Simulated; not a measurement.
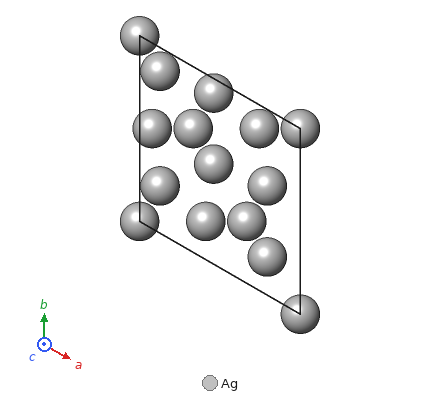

Ag (R3m, No. 160): the end point of a relaxation with DFT PBE, scalar-relativistic, plane waves, PAW; the starting structure was generated, so it need not be a known form of this composition.

```cif
data_structure
_symmetry_space_group_name_H-M 'R3m:H'
_symmetry_Int_Tables_number 160
_cell_length_a 7.3785
_cell_length_b 7.3785
_cell_length_c 7.1740
_cell_angle_alpha 90.000
_cell_angle_beta 90.000
_cell_angle_gamma 120.000
_cell_volume 338.24
loop_
_atom_site_label
_atom_site_type_symbol
_atom_site_symmetry_multiplicity
_atom_site_Wyckoff_symbol
_atom_site_fract_x
_atom_site_fract_y
_atom_site_fract_z
_atom_site_occupancy
Ag1 Ag 3 a 0.00000 0.00000 0.14062 1
Ag2 Ag 9 b 0.74495 0.87247 0.45968 1
Ag3 Ag 3 a 0.00000 0.00000 0.77202 1
```

What will a HAADF-like image along [001] show? The image is simulated as a sum over atoms of Z^1.6, blurred by a 0.89 Å probe (no channelling). Shot noise was added.

Answer. The columns repeat on a hexagonal net with a repeat of 4.26 Å (plane group p31m). The brightest columns hold 2 Ag per repeat; in falling brightness follow 1 Ag (about 50 %). Brightness is counted from the darkest point of the image. The closest visible columns (Ag and Ag) are 1.63 Å apart in projection. Along the beam the structure repeats every 7.17 Å (by the cell; the image doesn't show it).

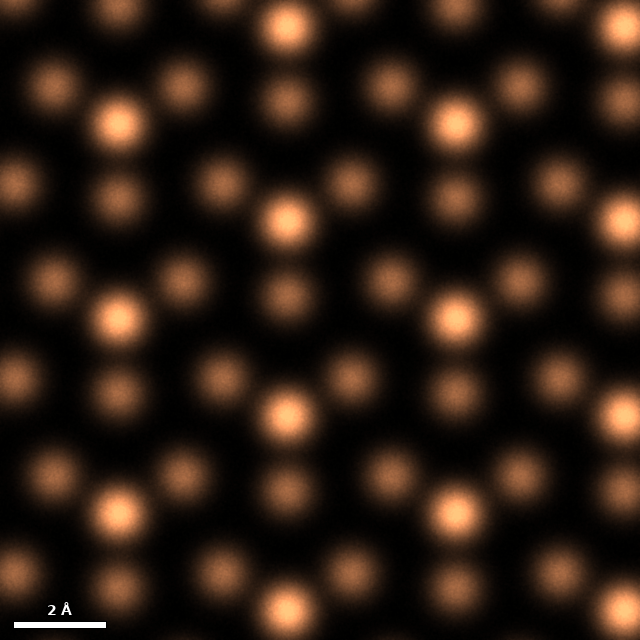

The simulated image.

The PBE cell relaxation behind this (5 atoms in its input) took 1.8 min of wall time on 4 threads (processor not recorded). The program was a development build.
